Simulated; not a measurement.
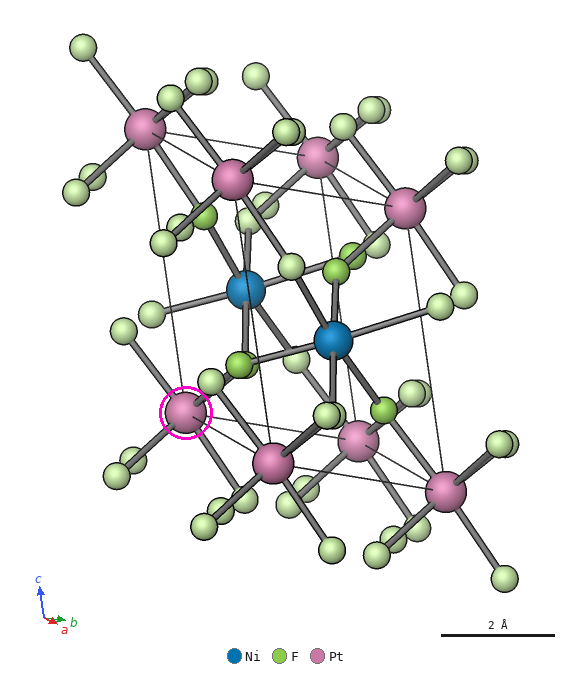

Structure drawing (ball-and-stick), viewed slightly off an axis. The edges of the unit cell are marked. Periodic images bonded to atoms of the box are shown as well, in fainter colours.

Cell parameters: a = 4.57 Å, b = 4.85 Å, c = 5.19 Å, α = 92.87°, β = 114.08°, γ = 117.79°.

The composition is NiPtF6.

Q: Give the coordination environment of Ni.

A: Six F in a distorted octahedral arrangement at about 1.8 to 2.0 Å.

Q: Describe the circled atom and its bonds.

A: It is the only platinum atom in the cell, bonded to six F in a distorted octahedral arrangement at about 1.6 to 2.0 Å.

Q: To which atoms is each F bonded?

A: Each F has one Ni and one Pt in a bent arrangement (about 1.8 to 2.0 Å to Ni, 1.6 to 2.0 Å to Pt).

Q: Is the bonded network molecular, chain-like, layered or three-dimensional?

A: The bonds build a three-dimensional framework.

The geometry is that of a known structure type with the cell strained and the atoms shaken on purpose, without relaxation. It went into a calculation with the program.

At this level of theory the cell isn't at rest (compressed, at 35 GPa and force components up to 15.6 eV/Å), so its distances can differ from those at equilibrium, the more so the softer the solid.

The run behind this (8 atoms in its input) took 69 s of wall time on one thread (processor not recorded). The program was a development build.
